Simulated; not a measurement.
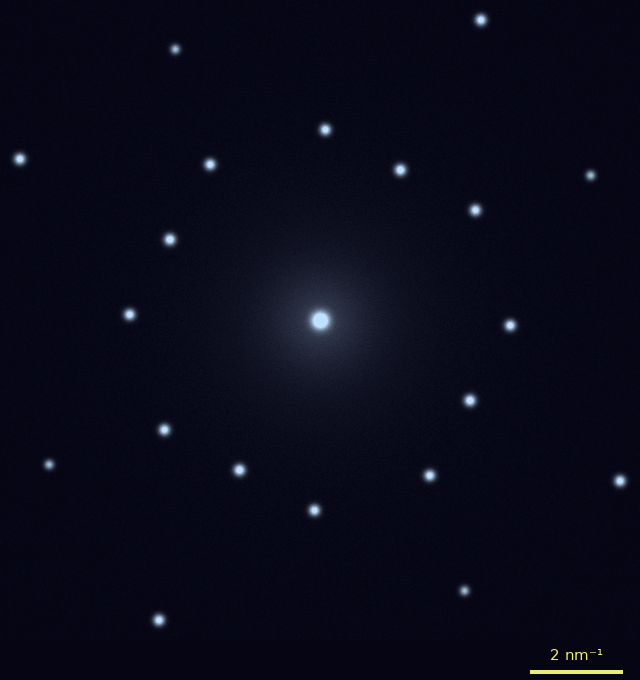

Kinematic zone-axis pattern, calculated for 200 keV electrons with B = 1 Å².

It belongs to Ge, space group Pm-3n (No. 223), a = 5.376 Å. Structure: coordinates from a relaxation with the program, DFT, r2SCAN, plane waves (500 eV) with PAW, scalar-relativistic; the starting structure was generated, so it need not be a known form of this composition.

| atom | site | symmetry | x | y | z |
| --- | --- | --- | --- | --- | --- |
| Ge | 2a | m-3. | 0.0000 | 0.0000 | 0.0000 |
| Ge | 6c | -4m.2 | 0.2500 | 0.0000 | 0.5000 |

Q: Determine the zone axis from the geometry of the pattern.

A: The spots form a square net with both shortest vectors at d = 5.38 Å, 90.0° apart. They index as 1 0 0 (itself extinct) and 0 1 0 (itself extinct), so the zone axis is [001] (or an equivalent direction of <001>).

Q: Which reflections of this zone are missing, and why?

A: A screw axis and a glide plane both extinguish reflections such as 0 1 0, 1 0 0, 0 3 0; reflections such as 1 4 0, 4 -1 0 are allowed by the space group but vanish because the atoms sit on special positions; reflections such as 1 -1 0, 1 1 0, 2 -2 0 are allowed by the space group alone, but for these atoms absent or too weak to see. In a thicker crystal double diffraction can put intensity into those places emptied by glide planes or screw axes that lie on the net of the visible spots, but never into those emptied by centring.

The r2SCAN relaxation behind this (8 atoms in its input) took 53 s on 2 threads (processor not recorded). The program was a development build.
